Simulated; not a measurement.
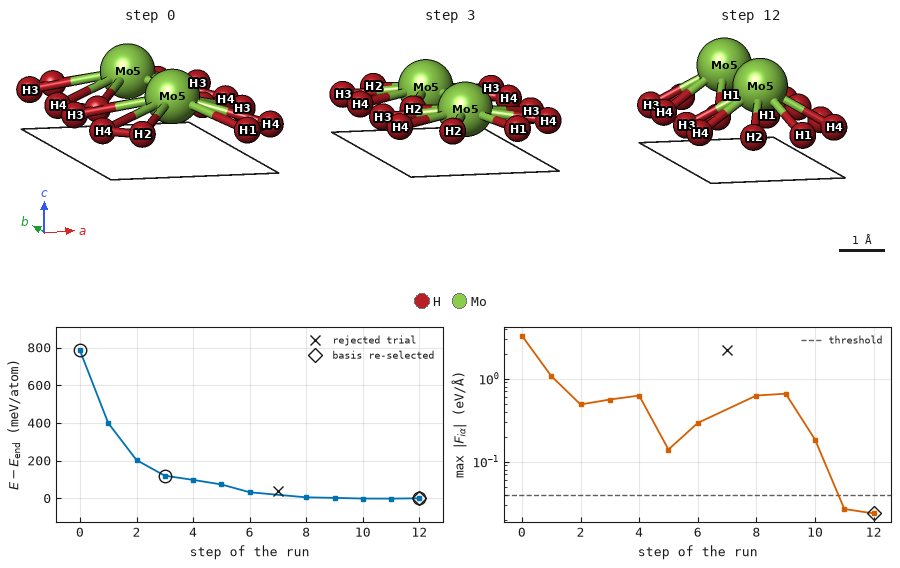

Frames of a relaxation of a free-standing layer of MoH4 (a generated structure, set up in P4mm) (coarse preliminary run), marked on the history of the run. The picture is a ball-and-stick view of the 1 × 2 repeat of the cell, outlined in the plane, without the vacuum, seen slightly off an axis.

Theory: DFT PBE, scalar-relativistic, plane waves, PAW.

Input
```yaml
crystal:
  lattice:
    - [3.878589, 0.0, 0.0]
    - [0.0, 3.878589, 0.0]
    - [0.0, 0.0, 15.0]
  atoms:
    - { symbol: H, position: [0.8130527, 0.0, 0.48264179] }
    - { symbol: H, position: [0.1869473, 0.0, 0.48264179] }
    - { symbol: H, position: [0.0, 0.8130527, 0.48264179] }
    - { symbol: H, position: [0.0, 0.1869473, 0.48264179] }
    - { symbol: Mo, position: [0.5, 0.5, 0.51735821] }
  periodic: [true, true, false]
basis:
  ecutwfc: 420
kpoints:
  mp_grid: { grid: [4, 4, 1] }
hamiltonian:
  xc: pbe
scf:
  occupations: { method: gaussian, width: 0.1 }
  lower_state_search: "off"
output:
  forces: true
  stress: true
  eigenvalues: true
relax:
  adjacent_minimum: "off"
  f_tol: 0.04
  max_steps: 70
  cell: { stress_2d_tol: 0.16 }
```

Launched with:
```bash
dft run input.yaml --threads 1 --pin off --max-ram 2048MiB --backend cpu --events-out ev --progress --plain --runs-dir out
```

Describe the path.

Answer. The largest moves relative to the cell and the layer's centre, 0.41 Å, are those of H1, H2, H3 and H4. H3 goes at 79° to the normal (−c side). By element the largest moves are H 0.41 Å, Mo 0.32 Å. In the plane the drawn cell goes a 3.879 → 3.105 Å (−19.9 %), b 7.757 → 6.211 Å (−19.9 %). Near-neighbour distances that change, for instance: H1–Mo5 2.347 → 1.892 Å, H1–H3 1.025 → 1.391 Å. After 10 accepted moves (12 points after the start) the energy has fallen by 784 meV per atom. The largest force component goes from 3.3 to 0.024 eV/Å. The line search rejected the trial step at point 7 of the run, counted from 0. The SCF was repeated once at an unchanged geometry on a basis and grid sized afresh for the cell, which shifted the energy by 1.9 meV per atom at most. The program noted that it reset the height of the cell. Energy changes below include the shifts from bases selected anew. From step 0 to 3: H atoms move most (0.33 Å), energy −665 meV per atom. From step 3 to 12: Mo5 moves most (0.57 Å), energy −120 meV per atom.

Limits of the set-up: the k-point mesh may be coarse for a cell with partly filled bands.

Time and hardware: the PBE cell relaxation behind this (5 atoms in its input) took 30 s on one thread of Intel Xeon 6975P-C (Granite Rapids), with a peak memory of 0.5 GiB. The host was shared, and the program was a development build.
